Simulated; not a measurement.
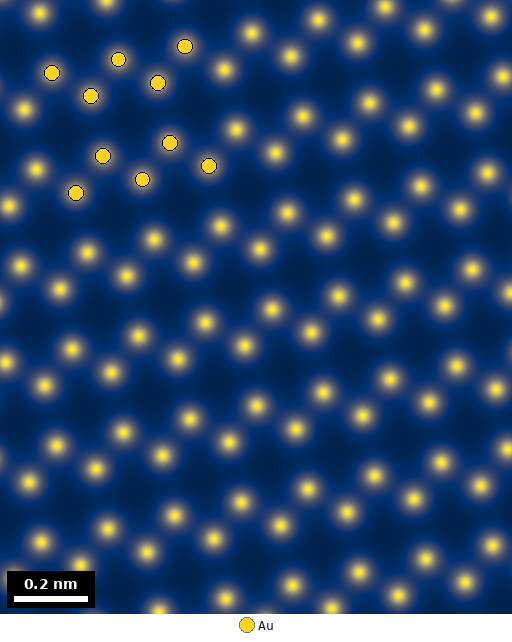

Projected-potential map of Au (P6_3/mmc, No. 194) along [201]. Computed as the sum of neutral-atom potentials (tabulated electron scattering factors, B = 0.5 Å²) projected along the beam and smoothed by 0.25 Å; brighter is more positive. Structure: the end point of a relaxation at fixed volume with the program, DFT r2SCAN, scalar-relativistic, plane waves, PAW; the starting structure was generated, so it need not be a known form of this composition.

Coloured dots in one corner mark the columns of the model.

Question: Describe what the image shows.

Answer: The columns repeat on a centred rectangular net of 1.86 × 5.01 Å (plane group c2mm). All columns are alike (Au). The shortest distance between visible columns is 1.25 Å in projection. Along the beam the structure repeats every 7.55 Å (by the cell; the image doesn't show it).

Timing: the r2SCAN fixed-volume relaxation behind this (2 atoms in its input) took 20 s on 2 threads (processor not recorded). The program was a development build.
